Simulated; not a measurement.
Te2MoC (slab)

```
Mo Te C
1.0
     3.44443    0.00000    0.00000
    -1.72221    2.98296    0.00000
     0.00000    0.00000   19.25531
Mo Te C
1 2 1
Cartesian
  0.0000 0.0000 5.8777
  0.0000 1.9887 7.7553
  1.7222 0.9943 3.9999
  0.0000 0.0000 8.6214
```

Relaxed with some atoms or directions held in place (force components of up to 1.0 eV/Å remain); PAW files of the earlier set (soft_1); the program warned that a starting moment wasn't kept; spin-polarised, but the moments vanished.

The calculation used DFT PBE+D3(BJ), scalar-relativistic, plane waves, PAW.

Q: What can the converged valence pseudo-density and electron localisation function tell about the bonding?

A: Te–C (2.17 Å): ρ at the midpoint is about 0.73 e/Å³; the ELF peaks at about 0.80 between the atoms.
Te–Mo (2.73 Å): the density is about 0.38 e/Å³ at the midpoint; the ELF is about 0.35 at the midpoint.
Mo–C (2.74 Å): ρ is about 0.29 e/Å³ halfway; the ELF is about 0.25 at the midpoint (no localised pair shows between them).

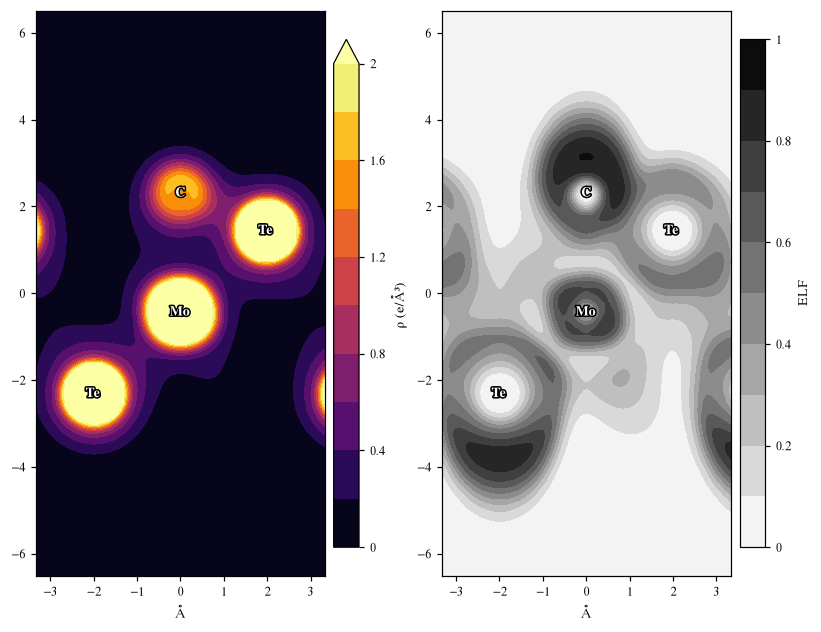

Computed valence pseudo-density and electron localisation function on the (110) plane of the calculation cell, a cut from vacuum to vacuum, in this order. 

Cost: the PBE+D3(BJ) relaxation behind this (4 atoms in its input) needed 33 s (wall time) on 2 threads of Intel Xeon 6975P-C (Granite Rapids), with a peak memory of 0.56 GiB. Command: `dft run input.yaml --threads 2 --pin off --max-ram 6144MiB --backend cpu --events-out ev --progress --plain --runs-dir out`. The host was shared with other jobs. The program was a development build.
